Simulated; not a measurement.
System: PaO, space group Fm-3m, 2 atoms in the cell, rocksalt type.

```
Pa O
1.0
     0.00000    2.51802    2.51802
     2.51802    0.00000    2.51802
     2.51802    2.51802    0.00000
Pa O
1 1
Cartesian
  2.5180 2.5180 2.5180
  0.0000 0.0000 0.0000
```

Level of theory: DFT PBE+U, scalar-relativistic, plane waves, PAW, Ueff = 3 eV on Pa f, spin-polarised, 10×10×10 k mesh, 420 eV cutoff.

How will the Pa f shell be filled?

Counting eigenvalues over 0.6 as filled, Pa has 1 filled f state (f¹), 1 up and 0 down; the eigenvalues sum to 1.7. The small eigenvalues come from mixing with neighbours' orbitals.

Spin-orbit coupling is left out, which matters for Pa. Open shells can settle in several states, and this one need not be the lowest.

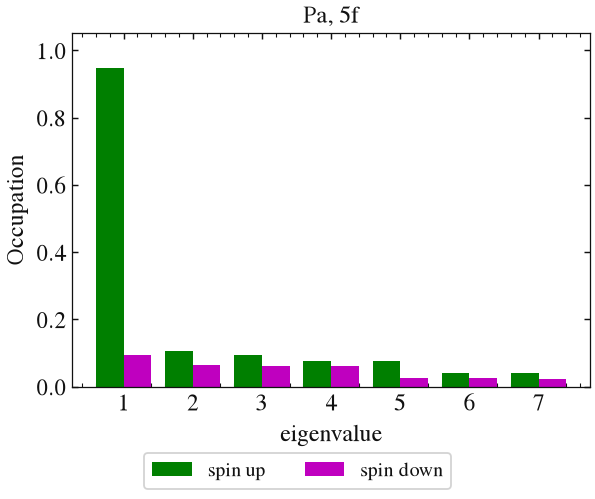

Eigenvalues of the local occupation matrix of the f shell (Löwdin-orthogonalised atomic projectors).

Time and hardware: a run of the calculation behind this (2 atoms in its input, 2 SCF iterations) took 25 s (wall time) on 2 threads (processor not recorded). The program was a development build.
